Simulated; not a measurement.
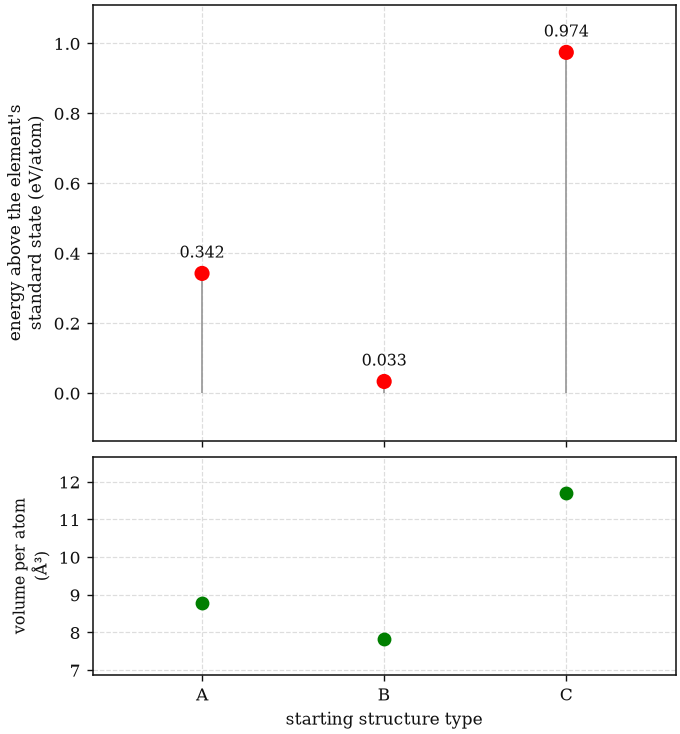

Plotted: energy above the element's standard state of each starting structure type, with the volume per atom below, for Be. The labels are replaced by letters. In alphabetical order the cases are: alpha-gallium type; dhcp; lonsdaleite type.

Method: a formula put on the sites of a structure type, uncorrected energy per atom over the elements' standard states (H N O F Cl as gases), plane-wave PAW DFT, cell and atoms relaxed at 0 K and 0 GPa, spin start parallel or as listed, metals to 4 meV/atom. Level: PBEsol, no spin polarisation.

wave cutoff 420 eV.

The names give the starting types; a cell can relax into another structure.

**Which letter stands for which starting structure type?**

A: alpha-gallium type (0.342 eV/atom); B: dhcp (0.033 eV/atom); C: lonsdaleite type (0.974 eV/atom).

Time and hardware: 3 timed runs behind this (PBEsol cell relaxation; inputs of 2 to 4 atoms) needed 12 s to 2.2 min of wall time each, on one thread (processor not recorded). The program was a development build.
